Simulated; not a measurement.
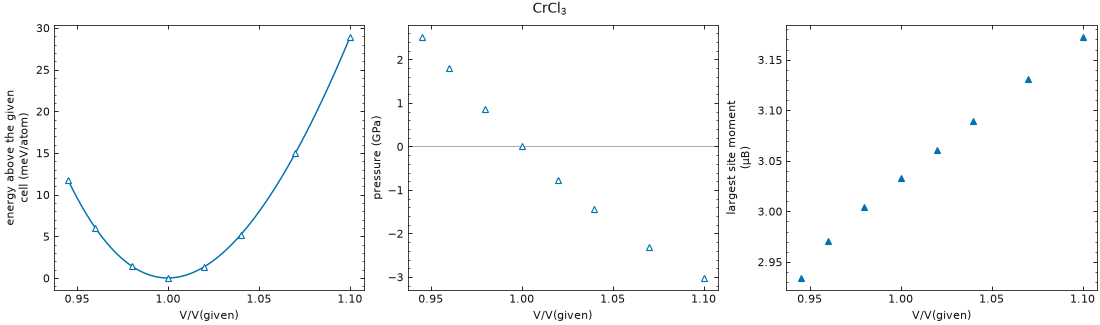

Caption: Energy above the given cell, pressure and largest site moment against V/V(given) for CrCl₃, space group P4/mmm (No. 123) (cell built by us, not taken from a database).

V(given) is 27.65 Å³/atom.

A third-order Birch–Murnaghan fit gives V0 = 27.65 Å³/atom, B0 = 40.4 GPa and B′ = 5.0. The energy above the given cell is 11.76 meV/atom at V/V(given) 0.945 and 28.85 meV/atom at 1.100; the lowest computed point is at V/V(given) 1.000 (0.00 meV/atom), and no other minimum shows. The pressure falls from 2.508 GPa at V/V(given) 0.945 to −3.025 GPa at 1.100, and changes sign near 1.000. The largest site moment rises from 2.934 μB at V/V(given) 0.945 to 3.172 μB at 1.100. The solid is metallic at every point.

Method: plane-wave density functional theory, PAW datasets, Gaussian smearing 0.05 eV: equation of state, the given cell scaled in volume with shape and atoms relaxed at each volume; third-order Birch-Murnaghan fit. Level: PBE, collinear spin. Hubbard U_eff: Cr 3.7 eV. The state reached is antiferromagnetic.

```json
{"setting": "PAW set", "value": "soft_2"}
{"setting": "wave cutoff", "value": "420 eV"}
{"setting": "k mesh", "value": "6×6×3"}
```

Cell as given: a = 4.829 Å, b = 6.768 Å, c = 9.572 Å, α = 45.00°, β = 90.00°, γ = 90.00°; 8 atoms.

Limits of the calculation: filled bands differ between k-points; not tested for a lower state; state of the open shells carried from another run; the potential is rough where the density is thin (voids or gaps).

Input of one of the runs behind the figure:
```
crystal:
  lattice:
    - [4.8614114109, 0.0, 0.0]
    - [0.0, 4.8175729367, 4.8175729367]
    - [0.0, 0.0, 9.6351458734]
  atoms:
    - { symbol: Cr, position: [0.0, 0.0, 0.0], spin: 3.34 }
    - { symbol: Cl, position: [0.5, 0.0, 0.0] }
    - { symbol: Cl, position: [0.0, 0.0, 0.2499999796] }
    - { symbol: Cl, position: [0.0, 0.4999999592, 0.7500000204] }
    - { symbol: Cr, position: [0.0, 0.0, 0.5], spin: -3.34 }
    - { symbol: Cl, position: [0.5, 0.0, 0.5] }
    - { symbol: Cl, position: [0.0, 0.0, 0.7500000204] }
    - { symbol: Cl, position: [0.0, 0.5000000408, 0.2499999796] }
basis:
  ecutwfc: 420
  ecutrho_ratio: 4
kpoints:
  mp_grid: { grid: [6, 6, 3] }
hamiltonian:
  xc: pbe
  hubbard:
    sites:
      - { species: Cr, l: d, u_eff: 3.7, starting_ns: start.occupation_matrices }
    ns_hold: { iters: 6 }
scf:
  occupations: { method: gaussian, width: 0.05 }
  lower_state_search: "off"
output:
  forces: true
  stress: true
  eigenvalues: true
  populations: true
magnetization:
  spin_polarized: true
relax:
  f_tol: 0.01
  max_steps: 40
  cell: { stress_tol: 0.1, fix: [volume] }
```

Run as:
```bash
dft run input.yaml --threads 2 --pin off --max-ram 2662MiB --backend cpu --events-out ev --progress --plain --runs-dir out
```

Cost: 8 of the runs behind this (inputs of 8 atoms) needed 41 s to 2.5 min of wall time each (median 48 s), on 2 threads of Arm Neoverse V2. The hosts were shared, and the program was a development build.
